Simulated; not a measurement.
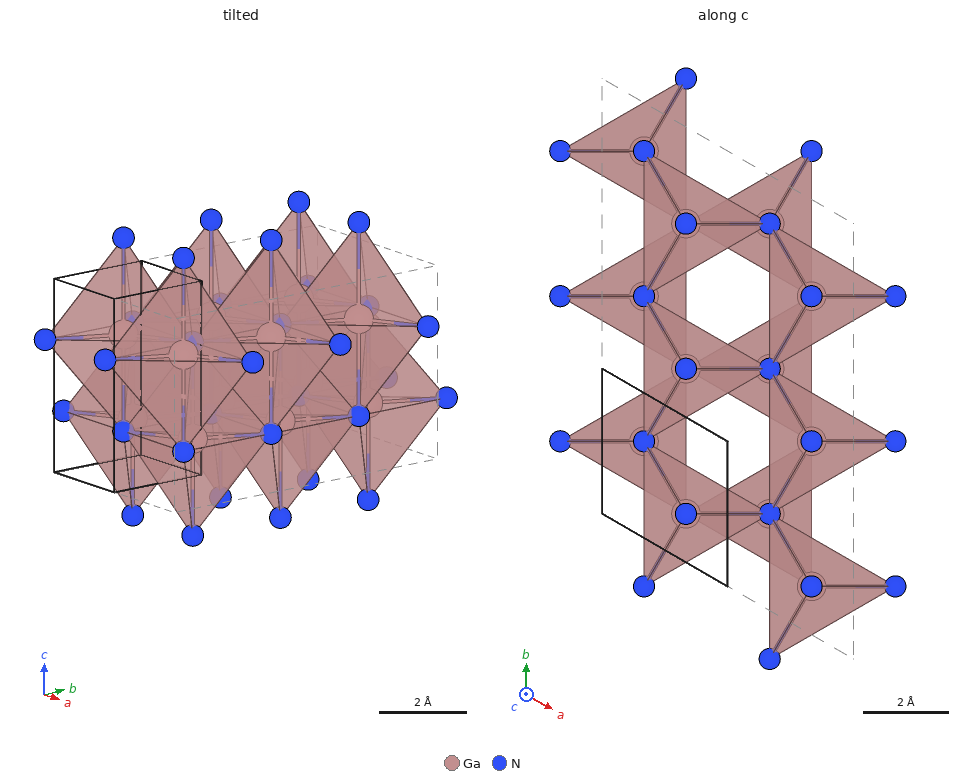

We look at a polyhedral model of the crystal slightly off an axis and along the c axis. A 2×3×1 array of cells is drawn; the conventional unit cell has the solid edges. Some neighbours outside the box are added.

GaN, space group P6_3/mmc (No. 194), a = 3.42 Å, b = 3.42 Å, c = 4.50 Å, α = 90.00°, β = 90.00°, γ = 120.00°.

The numbers come from DFT, HSE06, plane waves, PAW, using plane waves up to 420 eV, k-grid 6×6×4, no spin polarisation.

> Does it come out as a metal, or with a gap?

A semiconductor at this level, with a gap of 2.55 eV, direct.

> Give the pressure and its sign.

The computed pressure is -8.1 GPa (stretched: it would shrink). The stress isn't hydrostatic: its largest component is 11.9 GPa in size.

Starting structure: a structure type filled with these elements by a generator (whether the compound takes this form wasn't checked). The cell was then strained or its atoms displaced on purpose. It was run through an electronic-structure code as a DFT input.

At this level of theory the cell isn't at rest (stretched, at -8 GPa), so its distances can differ from those at equilibrium, the more so the softer the solid.

The HSE06 single point behind this (4 atoms in its input) needed 58 s on 4 threads (processor not recorded). Command: `dft run input.yaml --threads 4 --pin off --max-ram 3686MiB --backend cpu --events-out ev --progress --plain --runs-dir out`. The program was a development build.
